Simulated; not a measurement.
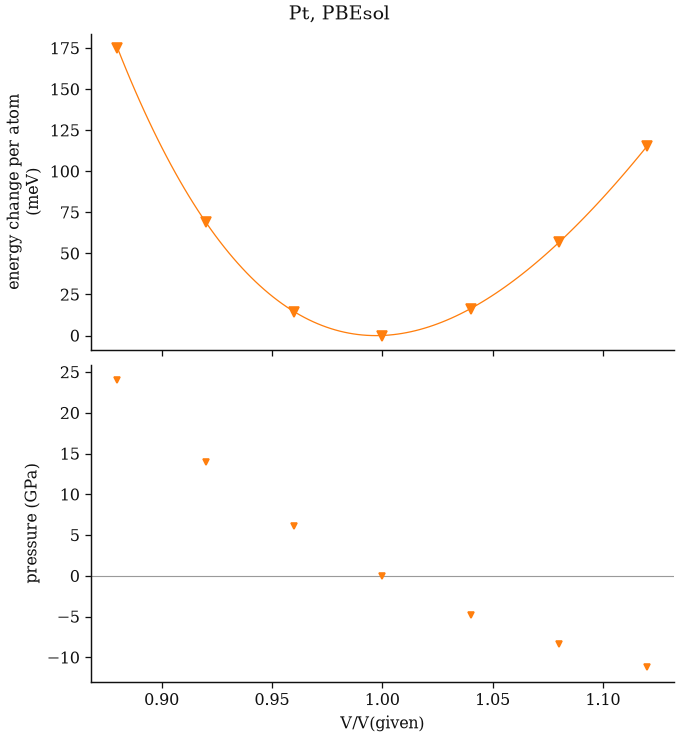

Caption: Energy change per atom and pressure against V/V(given) for Pt, space group Fd-3m (No. 227).

V(given) is 23.06 Å³/atom.

A third-order Birch–Murnaghan fit gives V0 = 23.00 Å³/atom, B0 = 136 GPa and B′ = 5.4. The energy change per atom is 175 meV at V/V(given) 0.88 and 115 meV at 1.12; the lowest computed point is at V/V(given) 1.00 (0 meV). The pressure falls from 24.07 GPa at V/V(given) 0.88 to −11.21 GPa at 1.12, and changes sign near 1.00.

Computed with an electronic-structure code: plane-wave DFT, scalar-relativistic PAW made under PBE with cores redone for the functional, no dispersion; the given relaxed cell is scaled uniformly, energy at zero smearing counts from the unscaled cell, pressure at the given Fermi-Dirac smearing is positive in compression. Level: PBEsol, no spin polarisation.

```
       setting     value
   wave cutoff    420 eV
smearing width    0.1 eV
        k mesh  11×11×11
```

Cell as given: a = 4.026 Å, b = 4.026 Å, c = 4.026 Å, α = 60.00°, β = 60.00°, γ = 60.00°; 2 atoms.

Input of one of the runs behind the figure:
```
crystal:
  lattice:
    - [0.0, 2.8080458368, 2.8080458368]
    - [2.8080458368, 0.0, 2.8080458368]
    - [2.8080458368, 2.8080458368, 0.0]
  atoms:
    - { symbol: Pt, position: [0.125, 0.125, 0.125] }
    - { symbol: Pt, position: [0.875, 0.875, 0.875] }
hamiltonian:
  xc: pbesol
  pseudopotentials:
    kind: paw
    paw:
      Pt: "pseudopotentials/Pt.paw"
basis:
  ecutwfc: 420
  fft_grid_basis: typed
kpoints:
  mp_grid: { grid: [11, 11, 11], shift: [0, 0, 0] }
magnetization:
  spin_polarized: false
scf:
  occupations: { method: fermi_dirac, width: 0.1 }
  lower_state_search: "off"
output:
  stress: true
  write_density: true
  write_potential: true
  elf: true
  volumetric_format: npy
```

Timing: 7 timed runs behind this (PBEsol equation of state; inputs of 2 atoms) took 1.1 to 1.9 s of wall time each (median 1.6 s), on 2 threads (processor not recorded). The program was a development build.
